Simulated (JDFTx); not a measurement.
**Geometry relaxation, with input and output: CuO (part 1 of 2)**

- system: CuO (Pm-3m, 2 atoms in the cell)
- method: Kohn-Sham DFT of a periodic cell, RPBE, SG15-PBE-1.2, no spin polarisation (JDFTx 1.7.0 (patched build))

The structure was built on a prototype by a generator; it need not be a known phase.

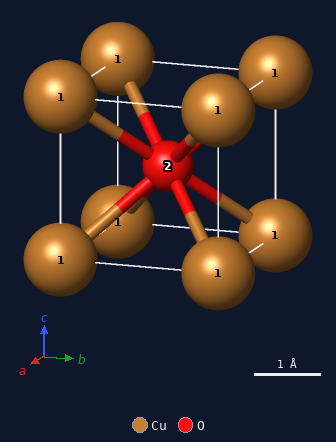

The starting structure (ball-and-stick view of the cell of the calculation, seen slightly off an axis; atoms are numbered from 1 in the order of the input). An atom can appear more than once, as a periodic image. Near neighbours in the periodic cell (some may lie outside the picture): Cu has 8 O at 2.21 Å; O has 8 Cu at 2.21 Å.

## Input file
```
lattice \
    4.8236215721     0.0000000000     0.0000000000 \
    0.0000000000     4.8236215721     0.0000000000 \
    0.0000000000     0.0000000000     4.8236215721
coords-type Cartesian
ion Cu     0.0000000000     0.0000000000     0.0000000000 1
ion O      2.4118107861     2.4118107861     2.4118107861 1

ion-species pseudo/Cu.upf
ion-species pseudo/O.upf
elec-cutoff 50 400
elec-ex-corr gga-x-rpbe gga-c-pbe
kpoint-folding 5 5 5
elec-smearing Fermi 0.0018374661
elec-n-bands 19
electronic-SCF nIterations 100 energyDiffThreshold 1e-09
electronic-minimize nIterations 30 energyDiffThreshold 1e-7
forces-output-coords Cartesian
lattice-minimize nIterations 40 energyDiffThreshold 1e-6

dump-name run.$VAR
dump End Ecomponents EigStats BandEigs Kpoints Forces Stress ElecDensity KEdensity
```

Machine: 1 thread of Intel Xeon (Granite Rapids), 128 GiB of memory available, shared host.

Launch command:
```bash
jdftx -c 1 -i CuO.in -o CuO.out
```

## What the program printed
```
*************** JDFTx 1.7.0 (patched build) ***************

Input parsed successfully to the following command list (including defaults):
[... the input with its defaults ...]

---------- Setting up symmetries ----------

Found 48 point-group symmetries of the bravais lattice
Found 48 space-group symmetries with basis
Applied RMS atom displacement 4.33008e-11 bohrs to make symmetries exact.

---------- Initializing the Grid ----------
R =
[      4.82362            0            0  ]
[            0      4.82362            0  ]
[            0            0      4.82362  ]
unit cell volume = 112.233
G =
[    1.30259          0          0  ]
[          0    1.30259          0  ]
[          0          0    1.30259  ]
Minimum fftbox size, Smin = [  44  44  44  ]
Chosen fftbox size, S = [  48  48  48  ]

---------- Initializing tighter grid for wavefunction operations ----------
R =
[      4.82362            0            0  ]
[            0      4.82362            0  ]
[            0            0      4.82362  ]
unit cell volume = 112.233
G =
[    1.30259          0          0  ]
[          0    1.30259          0  ]
[          0          0    1.30259  ]
Minimum fftbox size, Smin = [  32  32  32  ]
Chosen fftbox size, S = [  32  32  32  ]

---------- Exchange Correlation functional ----------
Initialized LibXC exchange functional 'Hammer, Hansen, and Norskov'
Initialized LibXC correlation functional 'Perdew, Burke & Ernzerhof'

---------- Setting up pseudopotentials ----------
Width of ionic core gaussian charges (only for fluid interactions / plotting) set to 0

Reading pseudopotential file 'pseudo/Cu.upf':
  'Cu' pseudopotential, 'PBE' functional
  Generated using ONCVPSP code by D. R. Hamann
  19 valence electrons, 0 orbitals, 6 projectors, 602 radial grid points, with lMax = 2
  Core radius for overlap checks: 1.69 bohrs.

Reading pseudopotential file 'pseudo/O.upf':
  'O' pseudopotential, 'PBE' functional
  Generated using ONCVPSP code by D. R. Hamann
  6 valence electrons, 0 orbitals, 4 projectors, 602 radial grid points, with lMax = 1
  Core radius for overlap checks: 1.29 bohrs.

Initialized 2 species with 2 total atoms.

Folded 1 k-points by 5x5x5 to 125 k-points.

---------- Setting up k-points, bands, fillings ----------
Reduced to 10 k-points under symmetry.
Computing the number of bands and number of electrons
Calculating initial fillings.
nElectrons:  25.000000   nBands: 19   nStates: 10

----- Setting up reduced wavefunction bases (one per k-point) -----
average nbasis = 1895.496 , ideal nbasis = 1895.260

---------- Setting up ewald sum ----------
Optimum gaussian width for ewald sums = 1.714398 bohr.
Real space sum over 1331 unit cells with max indices [  5  5  5  ]
Reciprocal space sum over 2197 terms with max indices [  6  6  6  ]

---------- Allocating electronic variables ----------
Initializing wave functions:  (No orbitals for LCAO)  bandwidth-limited random numbers

--------- Lattice Minimization ---------

Setting the auxilliary hamiltonian equal to the subspace hamiltonian.

-------- Electronic minimization -----------
Will mix electronic density at each iteration.
	FillingsUpdate:  mu: +2.011613413  nElectrons: 25.000000
	FillingsUpdate:  mu: +0.065794267  nElectrons: 25.000000
SCF: Cycle:  0   F: -172.498865863530483   dF: -5.680e+01   |Residual|: 6.015e+00   |deigs|: 4.307e+00
	FillingsUpdate:  mu: +0.172105924  nElectrons: 25.000000
SCF: Cycle:  1   F: -188.205445328567492   dF: -1.571e+01   |Residual|: 5.410e+00   |deigs|: 1.479e+00
	FillingsUpdate:  mu: +0.209518163  nElectrons: 25.000000
SCF: Cycle:  2   F: -195.133296616754564   dF: -6.928e+00   |Residual|: 2.711e+00   |deigs|: 1.695e+00
	FillingsUpdate:  mu: +0.724717568  nElectrons: 25.000000
SCF: Cycle:  3   F: -198.266022558871555   dF: -3.133e+00   |Residual|: 9.990e-01   |deigs|: 9.536e-01
	FillingsUpdate:  mu: +0.678300683  nElectrons: 25.000000
SCF: Cycle:  4   F: -198.142245899430719   dF: +1.238e-01   |Residual|: 7.726e-01   |deigs|: 5.167e-02
	FillingsUpdate:  mu: +0.630320490  nElectrons: 25.000000
SCF: Cycle:  5   F: -198.388205169263898   dF: -2.460e-01   |Residual|: 5.442e-01   |deigs|: 4.748e-02
	FillingsUpdate:  mu: +0.619310083  nElectrons: 25.000000
SCF: Cycle:  6   F: -198.467743372855978   dF: -7.954e-02   |Residual|: 3.423e-01   |deigs|: 1.860e-02
	FillingsUpdate:  mu: +0.585743269  nElectrons: 25.000000
SCF: Cycle:  7   F: -198.528353720457659   dF: -6.061e-02   |Residual|: 2.040e-01   |deigs|: 6.883e-02
	FillingsUpdate:  mu: +0.588323002  nElectrons: 25.000000
SCF: Cycle:  8   F: -198.561574450918812   dF: -3.322e-02   |Residual|: 1.272e-01   |deigs|: 1.613e-02
	FillingsUpdate:  mu: +0.606607012  nElectrons: 25.000000
SCF: Cycle:  9   F: -198.559213116439906   dF: +2.361e-03   |Residual|: 7.976e-02   |deigs|: 2.262e-02
	FillingsUpdate:  mu: +0.601684485  nElectrons: 25.000000
SCF: Cycle: 10   F: -198.565192772657610   dF: -5.980e-03   |Residual|: 2.954e-02   |deigs|: 7.892e-03
	FillingsUpdate:  mu: +0.599781107  nElectrons: 25.000000
SCF: Cycle: 11   F: -198.565684407403211   dF: -4.916e-04   |Residual|: 1.086e-02   |deigs|: 4.233e-03
	FillingsUpdate:  mu: +0.600551850  nElectrons: 25.000000
SCF: Cycle: 12   F: -198.565863049846314   dF: -1.786e-04   |Residual|: 3.383e-03   |deigs|: 1.348e-03
	FillingsUpdate:  mu: +0.600797826  nElectrons: 25.000000
SCF: Cycle: 13   F: -198.565876515067799   dF: -1.347e-05   |Residual|: 9.327e-04   |deigs|: 3.787e-04
	FillingsUpdate:  mu: +0.600813424  nElectrons: 25.000000
SCF: Cycle: 14   F: -198.565877583208930   dF: -1.068e-06   |Residual|: 1.216e-04   |deigs|: 7.598e-05
	FillingsUpdate:  mu: +0.600815149  nElectrons: 25.000000
SCF: Cycle: 15   F: -198.565877500201850   dF: +8.301e-08   |Residual|: 3.644e-04   |deigs|: 2.633e-05
	FillingsUpdate:  mu: +0.600785447  nElectrons: 25.000000
SCF: Cycle: 16   F: -198.565877640497234   dF: -1.403e-07   |Residual|: 9.175e-05   |deigs|: 4.983e-05
	FillingsUpdate:  mu: +0.600779892  nElectrons: 25.000000
SCF: Cycle: 17   F: -198.565877643501125   dF: -3.004e-09   |Residual|: 6.282e-05   |deigs|: 6.034e-06
	FillingsUpdate:  mu: +0.600776414  nElectrons: 25.000000
SCF: Cycle: 18   F: -198.565877646186323   dF: -2.685e-09   |Residual|: 3.294e-05   |deigs|: 5.001e-06
	FillingsUpdate:  mu: +0.600774422  nElectrons: 25.000000
SCF: Cycle: 19   F: -198.565877647392909   dF: -1.207e-09   |Residual|: 5.311e-06   |deigs|: 3.723e-06
	FillingsUpdate:  mu: +0.600772938  nElectrons: 25.000000
SCF: Cycle: 20   F: -198.565877647429204   dF: -3.629e-11   |Residual|: 8.020e-06   |deigs|: 2.051e-06
	FillingsUpdate:  mu: +0.600774235  nElectrons: 25.000000
SCF: Cycle: 21   F: -198.565877647454585   dF: -2.538e-11   |Residual|: 2.339e-06   |deigs|: 1.663e-06
SCF: Converged (|Delta E|<1.000000e-09 for 2 iters).

Setting wave functions to eigenvectors of Hamiltonian
# Lattice vectors:
R =
[      4.82362            0            0  ]
[            0      4.82362            0  ]
[            0            0      4.82362  ]
unit cell volume = 112.233

# Strain tensor in Cartesian coordinates:
[            0            0            0  ]
[            0            0            0  ]
[            0            0            0  ]

# Stress tensor in Cartesian coordinates [Eh/a0^3]:
[ -0.000936357            0            0  ]
[            0 -0.000936357            0  ]
[            0            0 -0.000936357  ]

# Ionic positions in cartesian coordinates:
ion Cu   0.000000000025000   0.000000000025000   0.000000000025000 1
ion O   2.411810786075000   2.411810786075000   2.411810786075000 1

# Forces in Cartesian coordinates:
force Cu   0.000000000000000   0.000000000000000   0.000000000000000 1
force O   0.000000000000000   0.000000000000000  -0.000000000000000 1

# Energy components:
   Eewald =     -135.7121906176197967
       EH =       57.5210681401082979
     Eloc =     -131.5741317941046589
      Enl =      -62.9593412187429777
      Exc =      -21.0595686445153412
       KE =       95.2197015630194841
-------------------------------------
     Etot =     -198.5644625718550174
       TS =        0.0014150755995718
-------------------------------------
        F =     -198.5658776474545846

LatticeMinimize: Iter:   0  F: -198.565877647454585  |grad|_K:  3.774e-02

-------- Electronic minimization -----------
Will mix electronic density at each iteration.
	FillingsUpdate:  mu: +0.600774235  nElectrons: 25.000000
	FillingsUpdate:  mu: +0.572403068  nElectrons: 25.000000
SCF: Cycle:  0   F: -198.550106644298978   dF: +1.133e-02   |Residual|: 1.475e-01   |deigs|: 3.193e-04
	FillingsUpdate:  mu: +0.594202212  nElectrons: 25.000000
SCF: Cycle:  1   F: -198.546764432411152   dF: +3.342e-03   |Residual|: 1.147e-01   |deigs|: 3.716e-02
	FillingsUpdate:  mu: +0.589698146  nElectrons: 25.000000
SCF: Cycle:  2   F: -198.566310064285659   dF: -1.955e-02   |Residual|: 2.700e-02   |deigs|: 1.709e-02
	FillingsUpdate:  mu: +0.589634622  nElectrons: 25.000000
SCF: Cycle:  3   F: -198.567195593660699   dF: -8.855e-04   |Residual|: 6.615e-03   |deigs|: 2.848e-03
	FillingsUpdate:  mu: +0.589183903  nElectrons: 25.000000
SCF: Cycle:  4   F: -198.567200240150783   dF: -4.646e-06   |Residual|: 2.829e-03   |deigs|: 7.656e-04
	FillingsUpdate:  mu: +0.589213052  nElectrons: 25.000000
SCF: Cycle:  5   F: -198.567213573840917   dF: -1.333e-05   |Residual|: 3.148e-04   |deigs|: 2.943e-04
	FillingsUpdate:  mu: +0.589177071  nElectrons: 25.000000
SCF: Cycle:  6   F: -198.567213553399483   dF: +2.044e-08   |Residual|: 2.820e-04   |deigs|: 7.994e-05
	FillingsUpdate:  mu: +0.589184345  nElectrons: 25.000000
SCF: Cycle:  7   F: -198.567213669089057   dF: -1.157e-07   |Residual|: 6.162e-05   |deigs|: 3.475e-05
	FillingsUpdate:  mu: +0.589180171  nElectrons: 25.000000
SCF: Cycle:  8   F: -198.567213671212386   dF: -2.123e-09   |Residual|: 4.062e-05   |deigs|: 5.656e-06
	FillingsUpdate:  mu: +0.589179123  nElectrons: 25.000000
SCF: Cycle:  9   F: -198.567213671560324   dF: -3.479e-10   |Residual|: 2.660e-06   |deigs|: 2.553e-06
	FillingsUpdate:  mu: +0.589179724  nElectrons: 25.000000
SCF: Cycle: 10   F: -198.567213671620806   dF: -6.048e-11   |Residual|: 2.972e-06   |deigs|: 5.605e-07
SCF: Converged (|Delta E|<1.000000e-09 for 2 iters).

Setting wave functions to eigenvectors of Hamiltonian
# Lattice vectors:
R =
[      4.84541            0            0  ]
[            0      4.84541            0  ]
[            0            0      4.84541  ]
unit cell volume = 113.76

# Strain tensor in Cartesian coordinates:
[   0.00451663            0            0  ]
[            0   0.00451663            0  ]
[            0            0   0.00451663  ]

# Stress tensor in Cartesian coordinates [Eh/a0^3]:
[ -0.000814611            0            0  ]
[            0 -0.000814611            0  ]
[            0            0 -0.000814611  ]

# Ionic positions in cartesian coordinates:
ion Cu   0.000000000025113   0.000000000025113   0.000000000025113 1
ion O   2.422704041936137   2.422704041936137   2.422704041936137 1

# Forces in Cartesian coordinates:
force Cu  -0.000000000000000  -0.000000000000000   0.000000000000000 1
force O  -0.000000000000000  -0.000000000000000   0.000000000000000 1

# Energy components:
   Eewald =     -135.1019850001424345
       EH =       57.8867319497286417
     Eloc =     -132.5367670588231306
      Enl =      -62.9553323515665753
      Exc =      -21.0515533959101369
       KE =       95.1931180891016027
-------------------------------------
     Etot =     -198.5657877676120791
       TS =        0.0014259040087362
-------------------------------------
        F =     -198.5672136716208058

LatticeMinimize: Iter:   1  F: -198.567213671620806  |grad|_K:  3.328e-02  alpha:  1.000e+00  linmin: -1.000e+00

-------- Electronic minimization -----------
Will mix electronic density at each iteration.
	FillingsUpdate:  mu: +0.589179724  nElectrons: 25.000000
	FillingsUpdate:  mu: +0.430581163  nElectrons: 25.000000
SCF: Cycle:  0   F: -198.043287136858055   dF: +2.500e-01   |Residual|: 9.503e-01   |deigs|: 1.600e-02
	FillingsUpdate:  mu: +0.555467124  nElectrons: 25.000000
SCF: Cycle:  1   F: -198.284437671953810   dF: -2.412e-01   |Residual|: 4.424e-01   |deigs|: 2.213e-01
	FillingsUpdate:  mu: +0.517506707  nElectrons: 25.000000
SCF: Cycle:  2   F: -198.504999953988772   dF: -2.206e-01   |Residual|: 2.100e-01   |deigs|: 8.171e-02
	FillingsUpdate:  mu: +0.515627835  nElectrons: 25.000000
SCF: Cycle:  3   F: -198.568351612303161   dF: -6.335e-02   |Residual|: 6.418e-02   |deigs|: 2.775e-02
	FillingsUpdate:  mu: +0.512551725  nElectrons: 25.000000
SCF: Cycle:  4   F: -198.572143962194048   dF: -3.792e-03   |Residual|: 1.640e-02   |deigs|: 6.957e-03
	FillingsUpdate:  mu: +0.511619869  nElectrons: 25.000000
SCF: Cycle:  5   F: -198.572215230419800   dF: -7.127e-05   |Residual|: 6.572e-03   |deigs|: 1.201e-03
	FillingsUpdate:  mu: +0.511673879  nElectrons: 25.000000
SCF: Cycle:  6   F: -198.572267331133531   dF: -5.210e-05   |Residual|: 9.314e-04   |deigs|: 5.763e-04
	FillingsUpdate:  mu: +0.511642770  nElectrons: 25.000000
SCF: Cycle:  7   F: -198.572268937950582   dF: -1.607e-06   |Residual|: 3.256e-04   |deigs|: 5.139e-05
	FillingsUpdate:  mu: +0.511622622  nElectrons: 25.000000
SCF: Cycle:  8   F: -198.572269067078821   dF: -1.291e-07   |Residual|: 1.468e-04   |deigs|: 2.675e-05
	FillingsUpdate:  mu: +0.511634291  nElectrons: 25.000000
SCF: Cycle:  9   F: -198.572269101482163   dF: -3.440e-08   |Residual|: 1.795e-05   |deigs|: 9.551e-06
	FillingsUpdate:  mu: +0.511634724  nElectrons: 25.000000
SCF: Cycle: 10   F: -198.572269101801567   dF: -3.194e-10   |Residual|: 2.055e-05   |deigs|: 7.425e-07
	FillingsUpdate:  mu: +0.511634025  nElectrons: 25.000000
SCF: Cycle: 11   F: -198.572269102271378   dF: -4.698e-10   |Residual|: 1.570e-05   |deigs|: 3.947e-06
SCF: Converged (|Delta E|<1.000000e-09 for 2 iters).

Setting wave functions to eigenvectors of Hamiltonian
# Lattice vectors:
R =
[      5.00199            0            0  ]
[            0      5.00199            0  ]
[            0            0      5.00199  ]
unit cell volume = 125.149

# Strain tensor in Cartesian coordinates:
[    0.0369782            0            0  ]
[            0    0.0369782            0  ]
[            0            0    0.0369782  ]

# Stress tensor in Cartesian coordinates [Eh/a0^3]:
[ -0.000133749            0            0  ]
[            0 -0.000133749            0  ]
[            0            0 -0.000133749  ]

# Ionic positions in cartesian coordinates:
ion Cu   0.000000000025924   0.000000000025924   0.000000000025924 1
ion O   2.500995312602263   2.500995312602263   2.500995312602263 1

# Forces in Cartesian coordinates:
force Cu  -0.000000000000000  -0.000000000000000   0.000000000000000 1
force O  -0.000000000000000  -0.000000000000000  -0.000000000000000 1

# Energy components:
   Eewald =     -130.8727463358887348
       EH =       60.4726550859226251
     Eloc =     -139.2684312962469733
      Enl =      -62.9350715350696248
      Exc =      -21.0003125648421651
       KE =       95.0331341395509099
-------------------------------------
     Etot =     -198.5707725065739737
       TS =        0.0014965956974074
-------------------------------------
        F =     -198.5722691022713775
```
